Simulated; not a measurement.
C (6 atoms in the cell), run with an electronic-structure code.

```
crystal:
  lattice:
    - [-1.2557638632, 4.2297851755, 2.0774983223]
    - [1.2557638632, -4.2297851755, 2.0774983223]
    - [1.2557638632, 4.2297851755, -2.0774983223]
  atoms:
    - { symbol: C, position: [0.8033400567, 0.8559276097, 0.9474124469] }
    - { symbol: C, position: [0.1966599433, 0.1440723903, 0.0525875531] }
    - { symbol: C, position: [0.5914848372, 0.1440723903, 0.4474124469] }
    - { symbol: C, position: [0.4085151628, 0.8559276097, 0.5525875531] }
    - { symbol: C, position: [0.40349506, 0.15349506, 0.25] }
    - { symbol: C, position: [0.59650494, 0.84650494, 0.75] }
basis:
  ecutwfc: 420
  ecutrho_ratio: 2
kpoints:
  mp_grid: { grid: [12, 12, 12] }
hamiltonian:
  xc: pbe
scf:
  occupations: { method: gaussian, width: 0.02 }
  max_iter: 60
output:
  forces: true
  eigenvalues: true
  stress: true
```

Launched with:
```bash
dft run input.yaml --threads 1 --pin off --max-ram 2560MiB --backend cpu --events-out ev --progress --plain --runs-dir out
```

How does the iteration go?

It converged, after 7 iterations. The residual falls at every step. The input holds an odd setting (a density cutoff under four times that of the waves). The SCF closed; whether the result suffers isn't judged here.

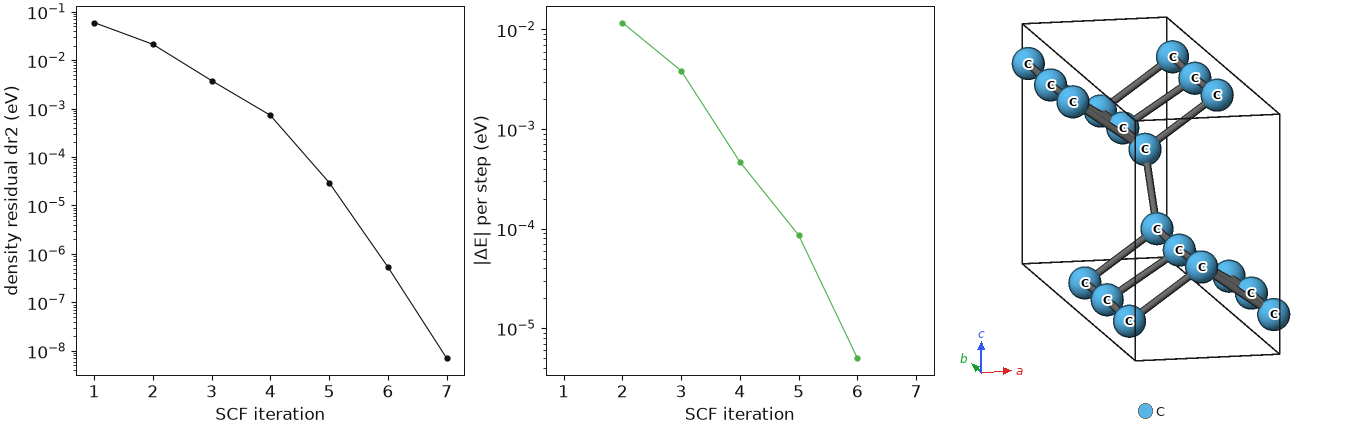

Beside the plot: the structure in its conventional cell.

SCF iterations of a calculation: density residual dr2, step-to-step change of the Harris–Foulkes energy. Energy differences below 3 × 10⁻⁶ eV aren't drawn. The starting density is a sum of atomic densities corrected by a trained network.

The run behind this (6 atoms in its input) took 22 s of wall time on one thread of Arm Neoverse V1, with a peak memory of 0.46 GiB. The host was shared with other jobs. The program was a development build.
